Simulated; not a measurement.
Run report: InGaN2, band-structure calculation (part 2 of 2)

Continued. System: InGaN2 (P3m1, 8 atoms in the cell). Method: DFT, HSE06, plane waves, PAW, no spin polarisation; cutoff 420 eV, 6×6×2 k-mesh, fixed occupations. The structure was built on a prototype by a generator; it need not be a known phase. The geometry comes from this level: r2SCAN.

Geometry of the input (Å; fractional positions):
```
3.3591  0.0000  0.0000
-1.6796  2.9091  0.0000
0.0000  0.0000  11.0118
Ga 0.3333  0.6667  0.0115
In 0.3333  0.6667  0.4899
Ga 0.6667  0.3333  0.2412
In 0.6667  0.3333  0.7602
N  0.3333  0.6667  0.1881
N  0.3333  0.6667  0.6850
N  0.6667  0.3333  0.4160
N  0.6667  0.3333  0.9581
```

```
hybrid outer 3: dexx = +8.818e-10 eV, tail = 7.97e-10 eV, Δε = 6.23e-5 eV (about 1.14e-5 eV left of the loop's levels), ΔF = 3.22e-4 eV/Å (tail 2.53e-4)
the search or the solves at the SCF's close seem to have found levels that the self-consistency loop had missed (the run counts 1). By its estimate they hold under 1e-12 electrons; where the run keeps them, the occupations were computed again with them
NSCF: frozen V_eff on 6 k-points
hybrid SCF converged: 3 outer / 16 inner (+6 warm-up), last move |dexx| = 8.82e-10 eV, tail = 7.97e-10 eV
Stability not checked: this state was not tested for a lower state beside it, because the functional holds exact exchange (a hybrid, or Hartree-Fock), whose exchange loop this test does not read (fock_operator; see scf.lower_state_search)
Free energy (F): -20307.003762 eV
Frozen-core exchange: fock
Harris-Foulkes:  -20307.003762 eV  (|F-HF|=1.09e-11)
Internal energy: -20307.003762 eV  (E = F + TS)
E sigma→0 (E₀):  -20307.003762 eV
Fermi energy:    9.063563 eV
--- Per-component energies (eV) ---
  E_band       = -160.409146
  E_kinetic    = 1240.886916
  E_local      = -6628.103660  (includes V_loc(G=0)·N_el)
  E_nonlocal   = 1778.897890
  E_hartree    = 2880.027441
  E_xc         = -643.524860
  E_vxc        = -492.352624  (∫ρ·V_xc dr)
  E_exx        = -215.521615  (= α·E_x^exact, valence–valence)
  E_paw        = -12773.403690  (= ΣΔE_a)
  E_vpaw       = -1388.749259  (= ΣTr[D̂ρ^β])
  E_aug_tail   = 0.000275  (compensation charges beyond the density's cutoff)
  E_ewald      = -5947.420821
  E_core_change = 1.158363  (= ΣΔE_core)
  E_smearing   = -0.000000  (= −TS)
  E_closure    = 0.000000  (closes the sum)
  Σ components = -20307.003762   (vs F -20307.003762, Δ=-3.64e-12)
--- Forces (eV/Å), atoms counted from 1 ---
  atom   1  Ga     0.00000000     0.00000000     0.02690287
  atom   2  In    -0.00000000     0.00000000    -0.07485012
  atom   3  Ga     0.00000000    -0.00000000    -0.02045194
  atom   4  In     0.00000000    -0.00000000    -0.05755272
  atom   5  N      0.00000000     0.00000000    -0.01323602
  atom   6  N      0.00000000    -0.00000000     0.07400747
  atom   7  N      0.00000000     0.00000000     0.17209639
  atom   8  N      0.00000000    -0.00000000    -0.10692107
  max |Σ_I F_I| component: 5.15e-6 eV/Å
--- Stress (GPa, compression-positive) ---
       -0.747246       0.000000       0.000000
        0.000000      -0.747246      -0.000000
        0.000000      -0.000000      -1.188460
  P = ⅓ Tr σ = -0.8943 GPa (-8.943 kbar)
--- Band table (eV; the first three rows and the last of 14) ---
  k-point 0: bands = ["-8.0173", "-7.9293", "-7.7746", "-7.5705", "-7.1328", "-7.1328", "-6.9926", "-6.9926", "-6.8848", "-6.8848", "-6.7497", "-6.7497", "-6.7069", "-5.9673", "-5.9673", "-5.8102", "-5.7680", "-5.7680", "-5.5418", "-5.5418", "-5.5275", "-5.3305", "-5.3305", "-4.1655", "1.9274", "4.8711", "4.9373", "7.5236", "7.5236", "8.1483", "8.1483", "8.5819", "8.5819", "8.7111", "9.0636", "9.0636", "10.3621", "12.9288", "13.2526", "13.6572", "17.0828", "17.7793"]
  k-point 1: bands = ["-8.0127", "-7.9172", "-7.7826", "-7.5740", "-7.1328", "-7.1328", "-6.9925", "-6.9925", "-6.8847", "-6.8847", "-6.7497", "-6.7497", "-6.7001", "-6.0845", "-5.9673", "-5.9673", "-5.7680", "-5.7680", "-5.5417", "-5.5417", "-5.3305", "-5.3305", "-4.9529", "-4.5229", "2.8285", "2.9067", "6.9859", "7.3162", "7.5420", "7.5420", "8.0787", "8.0787", "8.6735", "8.6735", "9.0246", "9.0246", "11.4281", "12.0321", "13.2601", "13.9082", "16.9954", "18.2514"]
  k-point 2: bands = ["-7.9754", "-7.8914", "-7.7704", "-7.5842", "-7.1040", "-7.0586", "-6.9836", "-6.9704", "-6.8650", "-6.8361", "-6.7519", "-6.7489", "-6.6228", "-5.9322", "-5.8866", "-5.7799", "-5.6837", "-5.6122", "-5.5457", "-5.4925", "-5.3535", "-5.3321", "-5.1527", "-3.9233", "2.2972", "4.6362", "4.7397", "6.1656", "6.8449", "7.0682", "7.4003", "7.5588", "7.8133", "8.2060", "8.5252", "8.8141", "11.9213", "13.8781", "14.2397", "14.7209", "17.1856", "17.3539"]
  k-point 13: bands = ["-7.9167", "-7.8969", "-7.8174", "-7.6998", "-7.0689", "-6.9947", "-6.9745", "-6.9738", "-6.8345", "-6.7807", "-6.7564", "-6.6121", "-5.9833", "-5.8431", "-5.6718", "-5.6247", "-5.5542", "-5.4715", "-5.4408", "-5.3975", "-4.5431", "-4.2942", "-3.1115", "-3.0119", "2.6952", "2.8508", "3.6042", "3.6795", "3.8130", "4.3669", "5.7637", "6.0785", "6.4593", "6.5953", "6.8205", "6.9293", "14.9981", "15.7835", "15.8886", "16.0801", "16.8388", "17.1843"]
```

File bands.tsv
```
# k_distance	band_0	band_1	band_2	band_3	band_4	band_5	band_6	band_7	band_8	band_9	band_10	band_11	band_12	band_13	band_14	band_15	band_16	band_17	band_18	band_19	band_20	band_21	band_22	band_23	band_24	band_25	band_26	band_27	band_28	band_29	band_30	band_31	band_32	band_33	band_34	band_35	band_36	band_37	band_38	band_39	band_40	band_41
# fermi_ev = 9.063563
# lock_threshold_ev = 1e-6
# [0, 0, 0] at k_distance = 0.000000
# [0.5, 0, 0] at k_distance = 1.079928
# [0.3333333333, 0.3333333333, 0] at k_distance = 1.703425
# [0, 0, 0.5] at k_distance = 2.982638
# [0.5, 0, 0.5] at k_distance = 4.062566
# [0.3333333333, 0.3333333333, 0.5] at k_distance = 4.686063
# levels_relative_to = fermi_ev
# free_energy_ev = -20307.003762
# largest_residual_norms_ev = 5.958e-4 4.727e-4 5.697e-4 2.013e-4 1.125e-3 1.130e-3 1.183e-3 1.324e-3 1.446e-3 1.492e-3 1.446e-3 1.480e-3 6.529e-4 4.439e-4 4.407e-4 3.953e-4 4.595e-4 4.959e-4 3.544e-4 3.618e-4 6.624e-4 4.118e-4 3.006e-4 2.598e-4 3.260e-4 3.736e-4 4.058e-4 7.162e-4 8.039e-4 1.006e-3 1.035e-3 1.047e-3 8.416e-4 1.141e-3 8.951e-4 9.618e-4 1.178e-3 9.257e-4 7.081e-4 7.871e-4 1.311e-3 9.843e-4
0.000000	-17.080892	-16.992872	-16.838176	-16.634089	-16.196393	-16.196393	-16.056121	-16.056121	-15.948335	-15.948335	-15.813307	-15.813307	-15.770511	-15.030865	-15.030865	-14.873715	-14.831555	-14.831555	-14.605320	-14.605320	-14.591028	-14.394077	-14.394077	-13.229082	-7.136156	-4.192416	-4.126300	-1.539931	-1.539931	-0.915260	-0.915260	-0.481653	-0.481653	-0.352504	0.000000	0.000000	1.298566	3.865227	4.189003	4.593672	8.019267	8.715692
1.079928	-16.994192	-16.971976	-16.890438	-16.780535	-16.108645	-16.107462	-16.042855	-16.006085	-15.876440	-15.874957	-15.786162	-15.694512	-15.130048	-14.891969	-14.807356	-14.671184	-14.571701	-14.525463	-14.504415	-14.304633	-13.937991	-13.457791	-12.594915	-12.382618	-6.962483	-6.662683	-6.117794	-5.240258	-4.302083	-3.098195	-2.407106	-2.167942	-2.106573	-2.061987	-1.885253	-1.016268	4.502153	4.635430	5.631836	5.726465	6.427383	8.173568
1.703425	-16.981233	-16.962453	-16.878766	-16.761918	-16.132588	-16.058350	-16.038574	-16.037420	-15.897791	-15.844030	-15.819927	-15.675590	-15.047133	-14.907554	-14.735726	-14.688208	-14.617153	-14.535315	-14.504308	-14.461039	-13.605466	-13.357606	-12.175181	-12.076371	-6.434620	-6.305862	-5.364046	-5.241609	-5.196172	-4.171417	-4.034255	-3.133598	-3.086189	-2.646742	-1.704052	-1.687604	5.588449	6.528006	6.645689	7.409653	7.899970	8.014085
2.982638	-17.076257	-16.980794	-16.846194	-16.637579	-16.196357	-16.196357	-16.056089	-16.056089	-15.948291	-15.948291	-15.813241	-15.813241	-15.763645	-15.148038	-15.030866	-15.030866	-14.831535	-14.831535	-14.605279	-14.605279	-14.394054	-14.394054	-14.016424	-13.586466	-6.235081	-6.156910	-2.077679	-1.747344	-1.521542	-1.521542	-0.984909	-0.984909	-0.390034	-0.390034	-0.038988	-0.038988	2.364578	2.968522	4.196519	4.844610	7.931813	9.187873
4.062566	-16.993264	-16.969291	-16.893039	-16.782218	-16.108002	-16.107443	-16.042479	-16.006103	-15.876500	-15.875042	-15.786196	-15.694955	-15.129184	-14.892258	-14.807100	-14.671218	-14.571872	-14.528557	-14.504477	-14.304655	-13.938810	-13.452955	-12.594264	-12.382447	-7.043421	-6.615175	-5.918676	-5.616570	-3.541384	-3.329813	-3.044945	-2.424977	-2.044617	-1.741122	-1.544336	-1.155350	4.349628	4.606805	5.258078	5.968703	7.411518	7.861897
4.686063	-16.980249	-16.960486	-16.880955	-16.763347	-16.132453	-16.058243	-16.038032	-16.037368	-15.898092	-15.844310	-15.820007	-15.675691	-15.046901	-14.906652	-14.735351	-14.688263	-14.617803	-14.535018	-14.504345	-14.461111	-13.606620	-13.357716	-12.175049	-12.075507	-6.368410	-6.212737	-5.459397	-5.384088	-5.250594	-4.696698	-3.299829	-2.985052	-2.604231	-2.468231	-2.243113	-2.134235	5.934554	6.719986	6.825033	7.016573	7.775200	8.120754
```

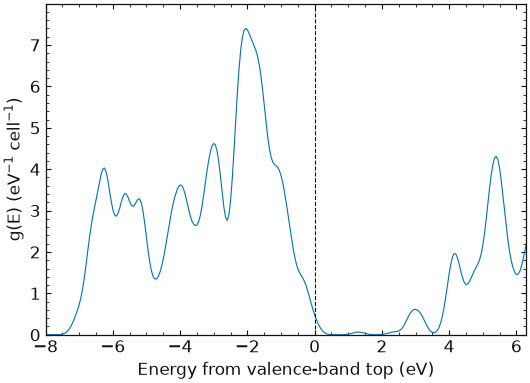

Figure 1. Density of states (the curve is built from the levels of the k mesh with Gaussians 0.4 eV wide, which also blur the band edges), with energies from the valence-band top. There is a gap of 1.30 eV on the k-point mesh. Small ripples come from the finite k-point mesh.

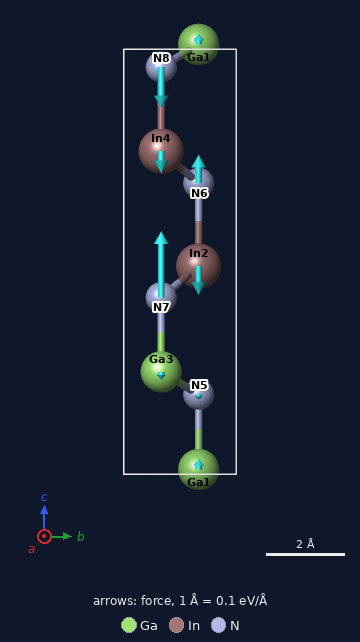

Figure 2. Forces on the atoms as teal arrows (ball-and-stick view of the cell of the calculation, along the a axis; atoms are numbered from 1 in the order of the input). The largest act on N7 (0.17 eV/Å); N8 (0.11 eV/Å); In2 (0.07 eV/Å); N6 (0.07 eV/Å), among others. The geometry is not a stationary point of this energy.

Key numbers

| quantity | value |
| --- | --- |
| outcome | converged |
| space group (tolerance 0.01 Å) | P3m1 (156) |
| electrons treated | 72 |
| free energy | −20307.0038 eV |
| Fermi energy | 9.064 eV |
| gap on the k-point mesh | 1.30 eV |
| pressure | −0.89 GPa |
| largest force (length of the vector) | 0.172 eV/Å |
| hardware | 1 × NVIDIA H100 80GB HBM3, 2 threads of AMD EPYC (Zen 3), 1656 GiB of memory available, shared host |
| wall time | 62 s (CPU time 95 s) |
| peak memory | 2.9 GiB |

Notes

The program warns: the exchange loop's threshold is looser than advised for the stress; the SCF threshold is looser than advised for the printed stress.
